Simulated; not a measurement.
# A series of single points on TiO

System: TiO (2 atoms in the cell).
Method: Kohn-Sham DFT of a periodic cell, PBE, built-in PAW, no spin polarisation.

The 5 runs differ only in the geometry, by an even scaling of the cell at fixed fractional positions. The structure was built on a prototype by a generator; it need not be a known phase.

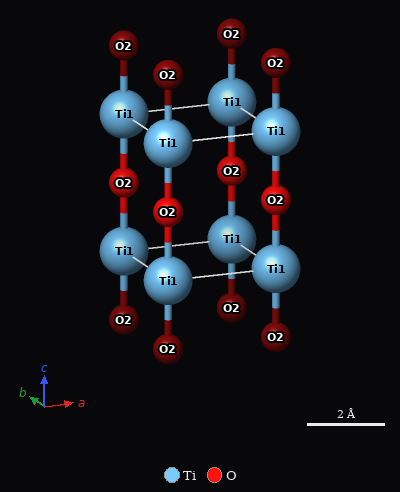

Figure 1. The structure of run 3 (ball-and-stick view of the cell of the calculation, seen slightly off an axis; neighbours outside the cell are drawn fainter; atoms are numbered from 1 in the order of the input).

### Input of run 3
```yaml
crystal:
  lattice:
    - [3.0293203159, 0.0, 0.0]
    - [0.0, 3.0293203159, 0.0]
    - [0.0, 0.0, 3.7047943527]
  atoms:
    - { symbol: Ti, position: [0.0, 0.0, 0.0] }
    - { symbol: O, position: [0.0, 0.0, 0.5] }
hamiltonian:
  xc: pbe
  pseudopotentials: { kind: paw }
kpoints:
  mp_grid: { grid: [9, 9, 7] }
scf:
  occupations: { method: fermi_dirac, width: 0.05 }
output:
  forces: true
  stress: true
  eigenvalues: true
```

Command:
```bash
dft run input.yaml --threads 2 --pin off --max-ram 5632MiB --backend cpu --events-out ev --progress --plain --runs-dir out
```

Lattice vectors (Å) and fractional positions of run 3:
```
   3.029320    0.000000    0.000000
   0.000000    3.029320    0.000000
   0.000000    0.000000    3.704794
Ti  0.000000  0.000000  0.000000
O   0.000000  0.000000  0.500000
```

Run 2 differs from it as follows:
```diff
-    - [3.0293203159, 0.0, 0.0]
-    - [0.0, 3.0293203159, 0.0]
-    - [0.0, 0.0, 3.7047943527]
+    - [3.00939, 0.0, 0.0]
+    - [0.0, 3.00939, 0.0]
+    - [0.0, 0.0, 3.68042]
```

### Results, with one run withheld

```csv
run,volume per atom (Å³),"free energy per atom, from the lowest run given (meV)",pressure (GPa)
1,16.332,0.72,2.71
2,16.666,?,?
3,16.999,0.00,−2.20
4,17.332,6.78,−4.29
5,17.666,17.71,−6.18
```

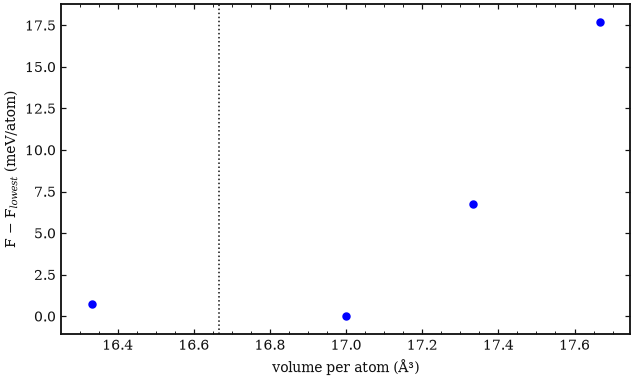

Figure 2. Free energy per atom of the runs given; the dotted line marks run 2.

Estimate the energy of run 2 from the others.

A quadratic polynomial in V^(−2/3) (the Birch–Murnaghan form), fitted to the 4 runs given, misses them by at most 0.01 meV per atom. With x = V^(−2/3) − 0.15084 Å⁻², it reads F = 1.0755 − 2807.8 x + 6.0522e+05 x² (meV per atom). At run 2 it gives −2.17 meV per atom, and the run itself gives −2.19. The slope of the fit gives a pressure −dF/dV of 0.13 GPa there, and the run prints 0.13 GPa. The fit has its minimum at 16.683 Å³ per atom, where V d²F/dV² gives 121 GPa. Cell shape and fractional positions are held, so this is the stiffness under even scaling; the relaxed bulk modulus wasn't computed and can be far lower in a crystal of layers, chains or molecules like this one.

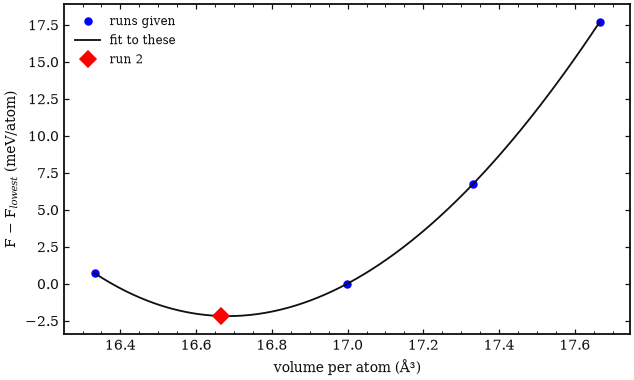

Figure 3. The fit and the withheld run.

### Output, shortened to warnings, some set-up lines, iterations and results (run 2)
```
Basis set: ecut = 420 eV, 629 PW (Γ), exchange–correlation on 48×48×50 points (8 copies of the dense FFT grid, shifted against one another)
Symmetry: 16 space group operations
k-points: 60 of 567
Initial density: superposition of atomic densities (neutral atoms: chi_scale 0, normalization atom), corrected by the library's trained network
[...]
SCF iter   1: F=—  HF=-3067.625487 eV  |F-HF|=—  |Δ(HF+E_count)|=         —  Δρ=1.06e-2  dr2=4.40e-2  ethr=1.77e-3  ⟨swp⟩=4.3  Hψ=3845  notcnv=0
SCF iter   2: F=—  HF=-3067.624290 eV  |F-HF|=—  |Δ(HF+E_count)|=   1.20e-3  Δρ=1.40e-2  dr2=6.49e-2  ethr=2.44e-4  ⟨swp⟩=2.6  Hψ=1888  notcnv=0
SCF iter   3: F=—  HF=-3067.614590 eV  |F-HF|=—  |Δ(HF+E_count)|=   9.70e-3  Δρ=4.34e-3  dr2=6.31e-3  ethr=2.44e-4  ⟨swp⟩=2.0  Hψ=1320  notcnv=0
SCF iter   4: F=—  HF=-3067.613616 eV  |F-HF|=—  |Δ(HF+E_count)|=   9.74e-4  Δρ=8.23e-4  dr2=2.45e-4  ethr=3.51e-5  ⟨swp⟩=1.1  Hψ=1213  notcnv=0
SCF iter   5: F=—  HF=-3067.613661 eV  |F-HF|=—  |Δ(HF+E_count)|=   4.46e-5  Δρ=1.74e-4  dr2=8.72e-6  ethr=1.36e-6  ⟨swp⟩=2.1  Hψ=951  notcnv=0
SCF iter   6: F=—  HF=-3067.613552 eV  |F-HF|=—  |Δ(HF+E_count)|=   1.10e-4  Δρ=6.16e-5  dr2=6.31e-7  ethr=4.85e-8  ⟨swp⟩=2.0  Hψ=1257  notcnv=0
SCF iter   7: F=-3067.613552 eV  HF=-3067.613552 eV  |F-HF|=3.46e-8  |Δ(HF+E_count)|=   2.66e-7  Δρ=1.81e-5  dr2=6.54e-8  ethr=5.56e-10  ⟨swp⟩=5.6  Hψ=3648  notcnv=0
SCF 1 converged in 7 iterations: F = -3067.613552 eV  dr2 = 6.54e-8
SCF converged after 7 iterations
Free energy (F): -3067.613552 eV
Harris-Foulkes:  -3067.613552 eV  (|F-HF|=3.46e-8)
Internal energy: -3067.600181 eV  (E = F + TS)
E sigma→0 (E₀):  -3067.606867 eV
Entropy (-TS):   -0.013371 eV (-6.685 meV/atom)
Fermi energy:    7.125481 eV
--- Per-component energies (eV) ---
  E_band       = -244.821926
  E_kinetic    = 445.024041
  E_local      = -1503.975334  (includes V_loc(G=0)·N_el)
  E_nonlocal   = 55.070431
  E_hartree    = 589.223798
  E_xc         = -169.775605
  E_vxc        = -214.045523  (∫ρ·V_xc dr)
  E_paw        = -1204.884405  (= ΣΔE_a)
  E_vpaw       = -205.340075  (= ΣTr[D̂ρ^β])
  E_aug_tail   = 0.002481  (compensation charges beyond the density's cutoff)
  E_ewald      = -1278.285588
  E_smearing   = -0.013371  (= −TS)
  E_closure    = 0.000000  (closes the sum)
  Σ components = -3067.613552   (vs F -3067.613552, Δ=0.00e0)
--- Forces (eV/Å), atoms counted from 1 ---
  atom   1  Ti    -0.00000000     0.00000000     0.00000000
  atom   2  O      0.00000000    -0.00000000     0.00000000
  max |Σ_I F_I| component: 1.73e-29 eV/Å
--- Stress (GPa, compression-positive) ---
        0.218837       0.000000      -0.000000
        0.000000       0.218837      -0.000000
       -0.000000      -0.000000      -0.058818
  P = ⅓ Tr σ = 0.1263 GPa (1.263 kbar)
```
